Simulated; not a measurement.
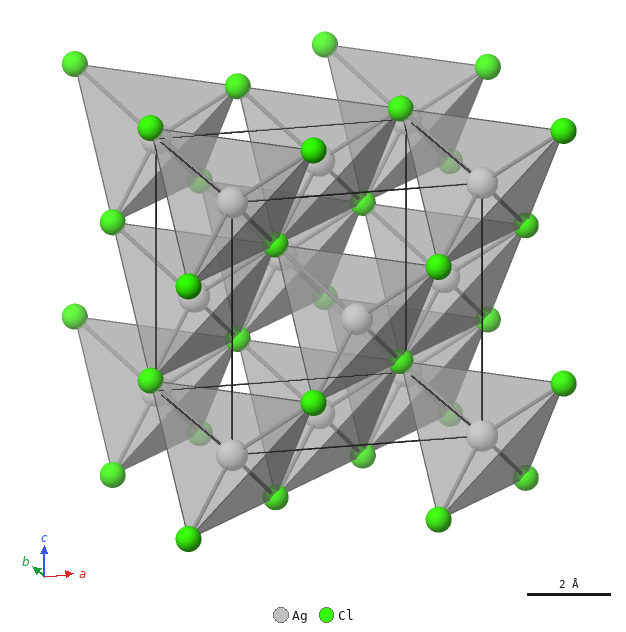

An orthographic polyhedral view of the structure, slightly off an axis. The wireframe shows the conventional unit cell. Some atoms of the next cells are drawn as well.

AgCl, zinc blende (sphalerite type), space group F-43m (No. 216), a = 6.306 Å, b = 6.306 Å, c = 6.306 Å, α = 90.00°, β = 90.00°, γ = 90.00°. The initial geometry was a structure type filled with these elements by a generator (whether the compound takes this form wasn't checked). The cell was then strained or its atoms displaced on purpose. A calculation with the program used it as input.

This one geometry was computed with an electronic-structure code (DFT, plane waves, PAW) at three levels of theory: r2SCAN, PBE and HSE06. It was relaxed with r2SCAN and then strained.

> How does the band gap change with the level of theory?

PBE: a gap of 1.44 eV, direct; r2SCAN: a gap of 1.85 eV, direct; HSE06: a gap of 2.93 eV, direct.

> Collect the results in a table.

| level | cutoff (eV) | k-mesh of the run's cell | gap (eV) | pressure (GPa) |
| --- | --- | --- | --- | --- |
| r2SCAN | 500 | 8×8×8 | 1.85 | -3.7 |
| PBE | 420 | 8×8×8 | 1.44 | -2.7 |
| HSE06 | 420 | 6×6×6 | 2.93 | -2.7 |

Gaps are taken on the k-mesh or band path of each run.

Wall-clock times with 2 atoms in the input: PBE single point, 1.1 s; r2SCAN single point, 2.6 s; HSE06 single point, 40 s. They ran on 4 threads (processor not recorded). Launch command: `dft run input.yaml --threads 4 --pin off --max-ram 3686MiB --backend cpu --events-out ev --progress --plain --runs-dir out`. The times give a sense of scale, and aren't a controlled comparison. The program was a development build.
